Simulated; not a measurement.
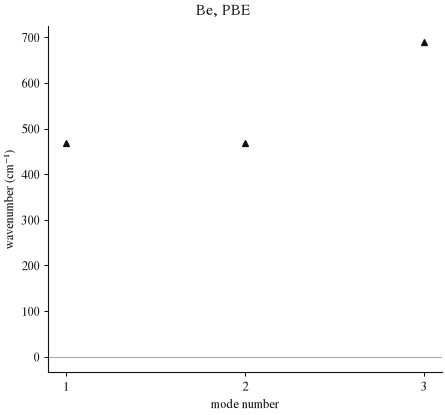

Method: harmonic phonon frequencies at the zone centre with atoms at rest in the given cell, without the long-range term of polar modes, the three translations left out, imaginary frequencies are negative; plane waves with PAW datasets, Γ-centred k mesh. Level: PBE, no spin polarisation.

wave cutoff 420 eV; k mesh 30×30×16; occupations Fermi–Dirac; smearing width 0.15 eV; pressure 0 GPa; phonon method linear response.

Structure:
```yaml
crystal:
  lattice:
    - [2.26401, 0.00000, 0.00000]
    - [-1.13201, 1.96069, 0.00000]
    - [0.00000, 0.00000, 3.56341]
  atoms:
    - { symbol: Be, position: [0.33333, 0.66667, 0.75000] }
    - { symbol: Be, position: [0.66667, 0.33333, 0.25000] }
```

Figure. Zone-centre optical phonon frequencies (the three acoustic modes are left out) for Be, space group P6_3/mmc (No. 194).

No frequency is imaginary, so the structure is stable to these displacements (zone-boundary modes weren't tested here). The highest mode lies at 690.2 cm⁻¹. The optical modes lie at 467.4 (×2), 690.2 cm⁻¹.

Note: metal sensitive to the k mesh.

The PBE phonon run behind this took 83 s of wall time on one thread of Intel Xeon at 2.5 GHz (Skylake/Cascade Lake), with a peak memory of 0.95 GiB. The command was `dft run input.yaml --threads 1 --pin off --max-ram 2560MiB --backend cpu --events-out ev --progress --plain --runs-dir out`. The host was shared, so the time is rough. The program was a development build.
